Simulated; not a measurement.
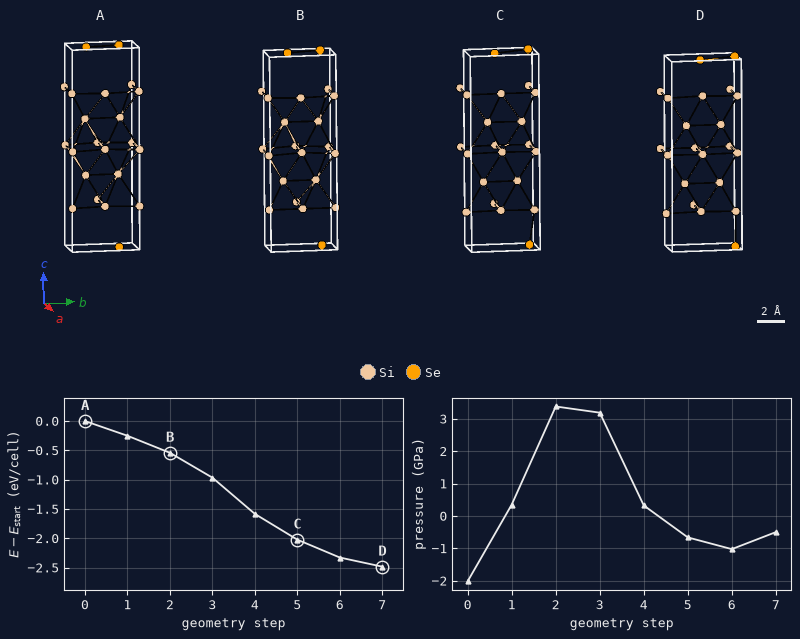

Frames of a relaxation of crystalline Si5Se (a generated structure, set up in P1) (coarse preliminary run), marked on the history of the run. The picture is a ball-and-stick view of the cell of the calculation, seen slightly off an axis.

Computed with an electronic-structure code, DFT PBE, scalar-relativistic, plane waves, PAW.

Input
```yaml
crystal:
  lattice:
    - [2.6549543118, -0.0183957455, -0.0076760522]
    - [-0.036791491, 5.1951422909, -0.0276967235]
    - [-0.0454520717, -0.0820000591, 15.5117535063]
  atoms:
    - { symbol: Si, position: [0.5403804184, 0.2502990494, 0.3627252178] }
    - { symbol: Si, position: [0.5169034712, 0.7378576187, 0.3623193255] }
    - { symbol: Si, position: [0.4964090585, 0.2446826421, 0.6403979982] }
    - { symbol: Si, position: [0.5251273535, 0.7645121064, 0.642569683] }
    - { symbol: Si, position: [0.9696945807, 0.0074171981, 0.2148366118] }
    - { symbol: Si, position: [0.9985967389, 0.4881587807, 0.2207135757] }
    - { symbol: Si, position: [0.003804604, -0.0056088215, 0.7845317631] }
    - { symbol: Si, position: [-0.0364916502, 0.4969996429, 0.7784629586] }
    - { symbol: Si, position: [-0.0034803207, 0.0064891561, 0.4960637587] }
    - { symbol: Si, position: [-8.34007e-05, 0.4888833795, 0.5032935911] }
    - { symbol: Se, position: [0.4988336007, 0.2649879379, -0.0049879733] }
    - { symbol: Se, position: [0.4903055457, 0.7553213097, -0.0009265101] }
basis:
  ecutwfc: 420
kpoints:
  mp_grid: { grid: [8, 4, 2] }
hamiltonian:
  xc: pbe
scf:
  occupations: { method: gaussian, width: 0.2 }
  lower_state_search: "off"
output:
  forces: true
  stress: true
  eigenvalues: true
relax:
  adjacent_minimum: "off"
  f_tol: 0.025
  max_steps: 60
  cell: { stress_tol: 0.25 }
```

Command:
```bash
dft run input.yaml --threads 1 --pin off --max-ram 2560MiB --backend cpu --events-out ev --progress --plain --runs-dir out
```

> What happens along the run?

The run was cut off at its time limit before the relaxation converged, so the last structure is only a point on the way. The energy falls by 2.483 eV per cell of the calculation in 7 geometry steps. The largest force component goes from 0.44 to 0.23 eV/Å. The pressure goes from −2.01 to −0.50 GPa. The largest move relative to the cell is that of Se12, 1.15 Å roughly along [3 2 0]. Largest moves by element: Se 1.15 Å, Si 0.78 Å. The drawn cell changes as follows: a 2.655 → 2.565 Å (−3.4 %), b 5.195 → 5.386 Å (+3.7 %), c 15.512 → 14.601 Å (−5.9 %), α 90.6° → 90.8°, β 90.3° → 90.4°, γ 90.8° → 90.1°; the volume changes by −5.7 %. Some distances before and after: Si5–Se12 3.788 → 2.692 Å, Si8–Se11 3.788 → 2.775 Å, Si6–Se11 3.896 → 2.952 Å, Si1–Si9 2.830 → 3.668 Å. New near contacts form, among them: Si5–Se12 (3.79 → 2.69 Å). Among the angles between lasting bonds that change: Si2–Si2–Si9 63.5° → 90.6°, Si2–Si2–Si9 116.5° → 89.4°, Si1–Si1–Si9 63.5° → 90.3°. The space group stays P1 (No. 1). From step 0 to 2: Se12 moves most (0.35 Å), volume −7.4 %, energy −0.541 eV per cell of the calculation. From step 2 to 5: Si and Se atoms move most (0.50 Å), volume +3.6 %, energy −1.482 eV per cell of the calculation. From step 5 to 7: Se atoms move most (0.36 Å), volume −1.7 %, energy −0.460 eV per cell of the calculation.

```
step  E − E(0), meV/atom  largest force component, eV/Å  pressure, GPa  volume, Å³/atom
   0                0.00                         0.4401          -2.01           17.828
   1              -20.91                         0.3282           0.35           17.112
   2              -45.11                         0.4705           3.38           16.517
   3              -80.45                         0.5099           3.19           16.557
   4             -131.97                         0.3800           0.32           17.001
   5             -168.58                         0.5366          -0.66           17.108
   6             -193.95                         0.4470          -1.02           17.050
   7             -206.95                         0.2252          -0.50           16.810
```

Limits of the set-up: without a dispersion correction the spacing of layers or molecules that only dispersion holds together is unreliable.

Cost: a run of the PBE cell relaxation behind this (12 atoms in its input) was stopped at its time limit after 5.4 min of wall time on one thread of Arm Neoverse V2, with a peak memory of 0.56 GiB. The host was shared, and the program was a development build.
